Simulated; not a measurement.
# Calculations on Si63V

## 1. Relaxation

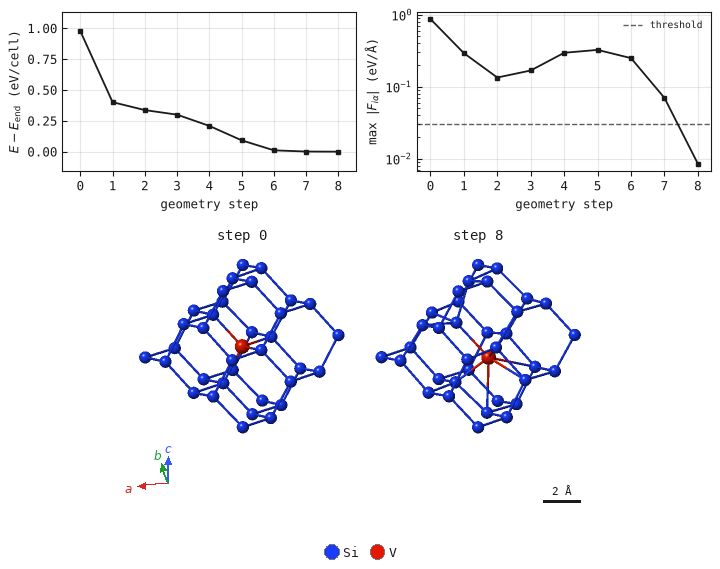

First and last geometry of a relaxation of a defect cell of composition Si63V (cell charge +1), with the history of the run. A ball-and-stick model of the atoms within 5.8 Å of the atom that moves most (axes of the cell of the calculation (origin shifted)), seen from a free direction.

Level of theory: DFT, PBEsol, PAW, plane waves. Set-up: plane-wave cutoff 420 eV; k-point mesh 1 × 1 × 1; mesh shifted by (0.25, 0.25, 0.25); no spin polarisation; atoms relaxed in a fixed cell; force threshold 0.03 eV/Å; at most 80 steps.

Read the history and describe the run.

Answer. It converged. The energy falls by 0.977 eV per cell of the calculation in 8 geometry steps. Largest force component: 0.87 eV/Å at the start, 0.0085 eV/Å at the end. The atom that moves furthest is the V atom (0.84 Å along [−1 −1 −1]). By element the largest moves are V 0.84 Å, Si 0.59 Å. The cell doesn't change. Some distances before and after: Si–V 3.839 → 3.113 Å, Si–V 2.373 → 2.618 Å, Si–Si 2.340 → 2.452 Å, Si–Si 2.378 → 2.452 Å. Among the angles between lasting bonds that change: Si–Si–V 109.8° → 81.3°, Si–Si–V 108.0° → 81.3°, Si–V–Si 110.3° → 84.5°. The run took 8.9 s on 1 × NVIDIA GB300 with 8 threads of Arm Neoverse-V2, peak memory 1.9 GiB.

| step | E − E(0), meV/atom | largest force component, eV/Å |
| --- | --- | --- |
| 0 | 0.00 | 0.8707 |
| 1 | -9.00 | 0.2922 |
| 2 | -10.00 | 0.1340 |
| 3 | -10.58 | 0.1679 |
| 4 | -12.00 | 0.2957 |
| 5 | -13.83 | 0.3244 |
| 6 | -15.10 | 0.2493 |
| 7 | -15.25 | 0.0698 |
| 8 | -15.27 | 0.0085 |

Limits of the set-up: the cell is charged, on a uniform background, and energies carry no finite-size correction.

## 2. Relaxation

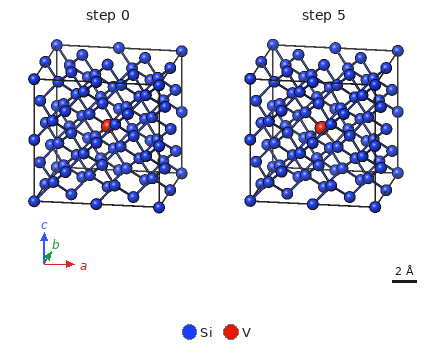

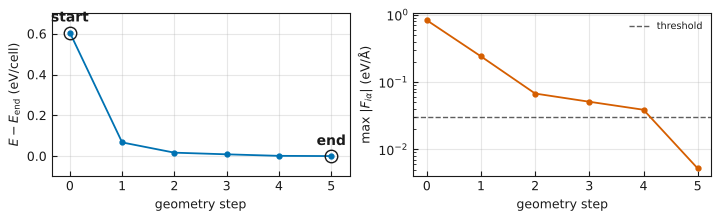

First and last geometry of a relaxation of a defect cell of composition Si63V, with the history of the run. The picture is a ball-and-stick view of the cell of the calculation (origin shifted), seen slightly off an axis.

All numbers below come from DFT, PBEsol, PAW, plane waves. Settings: plane-wave cutoff 420 eV; k-point mesh 1 × 1 × 1; mesh shifted by (0.25, 0.25, 0.25); collinear spin; atoms relaxed in a fixed cell; force threshold 0.03 eV/Å; at most 80 steps.

Question: Read the history and describe the run.

Answer: It converged. The atom that moves furthest is the V atom (0.27 Å along [−1 −1 −1]). Largest moves by element: V 0.27 Å, Si 0.19 Å. The cell stays as it was. Some distances before and after: Si–V 2.373 → 2.456 Å, Si–Si 2.427 → 2.356 Å, Si–Si 2.291 → 2.353 Å, Si–V 2.334 → 2.392 Å. Among the angles between lasting bonds that change: Si–Si–V 108.0° → 96.3°, Si–Si–V 109.8° → 100.4°, Si–V–Si 108.5° → 99.7°. After 5 geometry steps the energy has fallen by 0.606 eV per cell of the calculation. The largest force component goes from 0.83 to 0.0052 eV/Å.

## 3. Defect

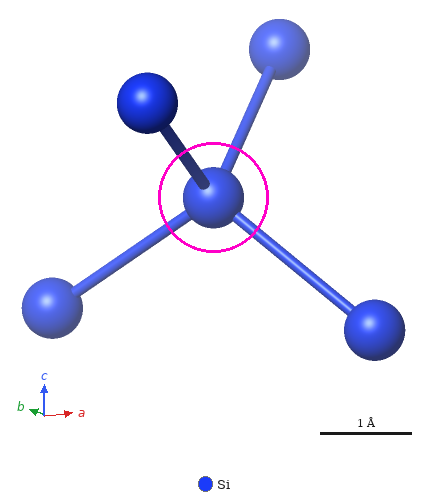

Perfect Si. A ball-and-stick model of the atoms within 3.3 Å of one point, seen slightly off an axis.

All numbers below come from an electronic-structure code, DFT, PBEsol, PAW, plane waves. Set-up: plane-wave cutoff 420 eV; k-point mesh 1 × 1 × 1; mesh shifted by (0.25, 0.25, 0.25); no spin polarisation. Fermi-Dirac smearing of 0.01 eV. A uniform background neutralises the charged cell. The axes drawn are those of the host's conventional cell.

A silicon atom is replaced by vanadium at the ringed place, in charge state +1. The supercell has 64 sites, and the atoms are relaxed at the host's cell.

> Predict the relaxed surroundings of the defect.

In the host the Si atom has 4 Si at 2.35 Å; the V atom ends with 4 Si at 2.35 to 2.62 Å. Of the host's atoms, a silicon atom moves furthest from its site, by 0.59 Å. The V atom itself moves about 0.86 Å from where it was put, the exact value depending on how a shift of the host is counted.

The relaxed defect, seen from the same direction:

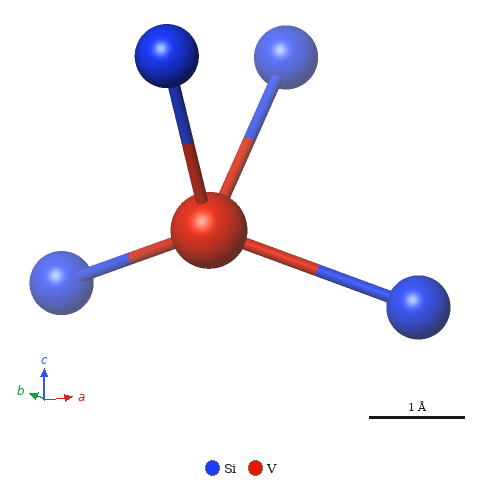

Limits of the set-up: the cell is charged, on a uniform background, and energies carry no finite-size correction.
